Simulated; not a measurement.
System: CsH.

Input file:

```
crystal:
  lattice:
    - [1.952358751, -5.7485179909, 0.0]
    - [1.952358751, 5.7485179909, 0.0]
    - [0.0, 0.0, 5.0153130162]
  atoms:
    - { symbol: Cs, position: [0.3793435435, 0.6206564565, 0.75] }
    - { symbol: Cs, position: [0.6206564565, 0.3793435435, 0.25] }
    - { symbol: H, position: [0.8894595718, 0.1105404282, 0.25] }
    - { symbol: H, position: [0.1105404282, 0.8894595718, 0.75] }
kpoints:
  mp_grid: { grid: [8, 8, 6] }
  band_path:
    path:
      - [0.0, 0.0, 0.0]
      - [-0.5, 0.5, 0.0]
      - [-0.2788368266, 0.7211631734, 0.0]
      - [0.2788368266, 0.2788368266, 0.0]
      - [0.0, 0.0, 0.5]
      - [0.2788368266, 0.2788368266, 0.5]
      - [-0.2788368266, 0.7211631734, 0.5]
      - [-0.5, 0.5, 0.5]
      - [0.0, 0.5, 0.0]
    npoints: 1
hamiltonian:
  xc: r2scan
  dispersion: rvv10
scf:
  occupations: { method: fermi_dirac, width: 0.03 }
  n_extra_bands: 5
output:
  forces: true
  stress: true
  eigenvalues: true
  write_density: true
  write_potential: true
  elf: true
  volumetric_format: npy
```

Launched as:

```sh
dft run input.yaml --threads 2 --pin off --max-ram 2211MiB --backend cpu --events-out ev --progress --plain --runs-dir out
```

Below, planes, directions and counts refer to the conventional cell (a = 3.90 Å, b = 11.50 Å, c = 5.02 Å, α = 90.00°, β = 90.00°, γ = 90.00°).

Space group Cmcm; a cell that goes back to a database of computed crystals (as listed there, or changed since), not necessarily the ambient phase; started from the TlCl-63 prototype, which need not be the ambient phase.

Level of theory: DFT, r2SCAN+rVV10, plane waves, PAW.

> Predict the valence pseudo-density and electron localisation function between the atoms.

Cs–H (3.09 Å): ρ is about 0.11 e/Å³ halfway; the ELF climbs to about 1 towards the hydrogen.
Cs–H (3.30 Å): ρ is about 0.08 e/Å³ halfway; the ELF climbs to about 1 towards the hydrogen.

> Does the calculation make it a metal, or give it a gap?

It is gapped, with a Kohn–Sham gap of 3.0 eV on the k-point mesh, an upper bound to the gap of this method.

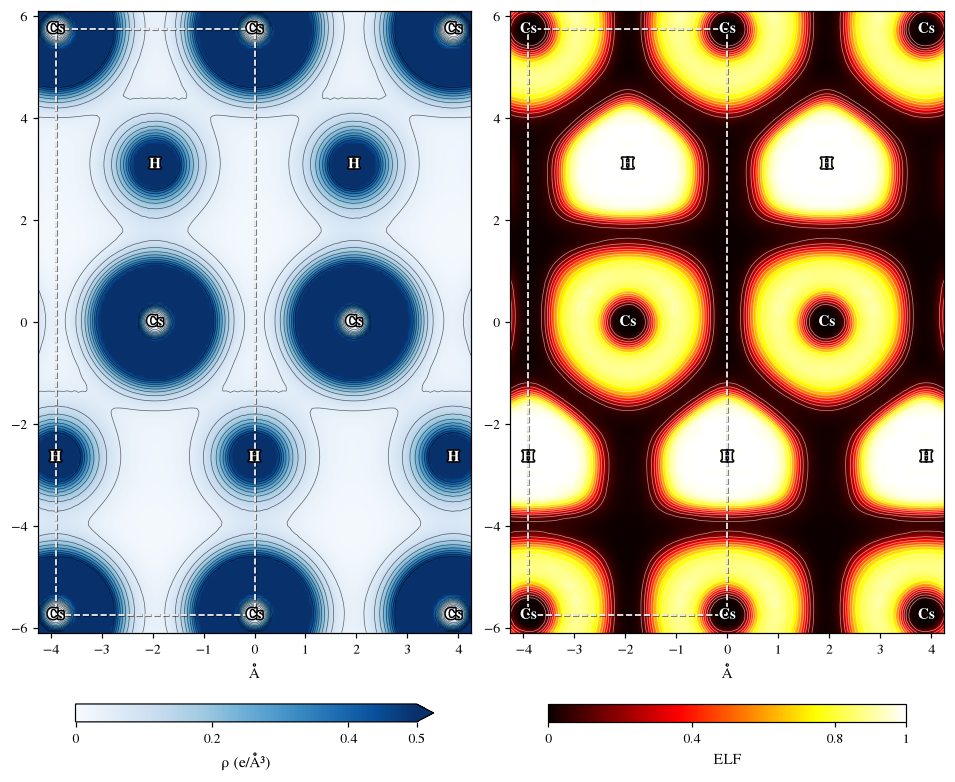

Computed valence pseudo-density and electron localisation function on the (001) plane of the conventional cell, in this order. 

The density is the valence pseudo-density of a PAW calculation; it isn't the true density close to the nuclei.

Time and hardware: the r2SCAN+rVV10 single point behind this (4 atoms in its input) took 25 s (wall time) on 2 threads of Intel Xeon Platinum 8375C (Ice Lake), with a peak memory of 1 GiB. The host was shared, and the program was a development build.
